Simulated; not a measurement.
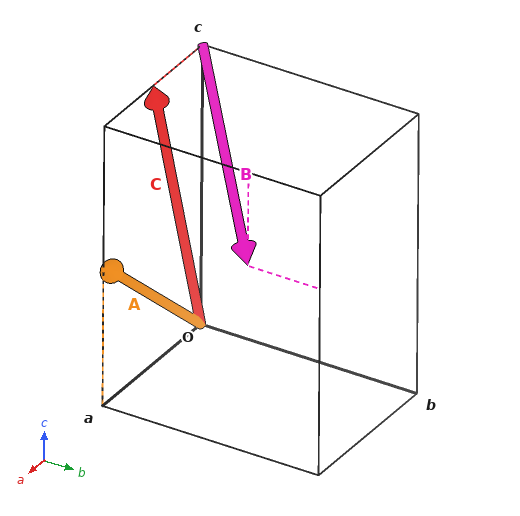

For NbCl5, the geometry relaxed with the program, DFT, PAW plane waves, pbesol; the starting structure was generated, so it need not be a known form of this composition: each arrow starts at a corner of the unit cell and ends on its surface; where a tip isn't a corner, dashed lines run from it parallel to the axes. Symmetry computed with spglib at a tolerance of 0.002 Å; standard conventional cell.

a = 6.392 Å, b = 6.922 Å, c = 9.321 Å, α = 109.27°, β = 90.75°, γ = 115.85°.

### Index the directions.

Arrow A runs from (0, 0, 0) to (1, 0, 1/2), so [2 0 1]; Arrow B runs from (0, 0, 1) to (1, 2/3, 2/3), so [3 2 −1]; Arrow C runs from (0, 0, 0) to (1/2, 0, 1), so [1 0 2].

### How long is the vector ua + vb + wc in each case, and what angles do the directions make?

A 15.721 Å; B 22.464 Å; C 19.628 Å. A–B: 83.9°. A–C: 35.4°. B–C: 113.9°.

Cost: the run behind this (12 atoms in its input) needed 3.6 min of wall time on 2 threads (processor not recorded). Launch command: `dft run input.yaml --threads 2 --pin off --max-ram 3584MiB --backend cpu --events-out ev --progress --plain --runs-dir out`. The program was a development build.
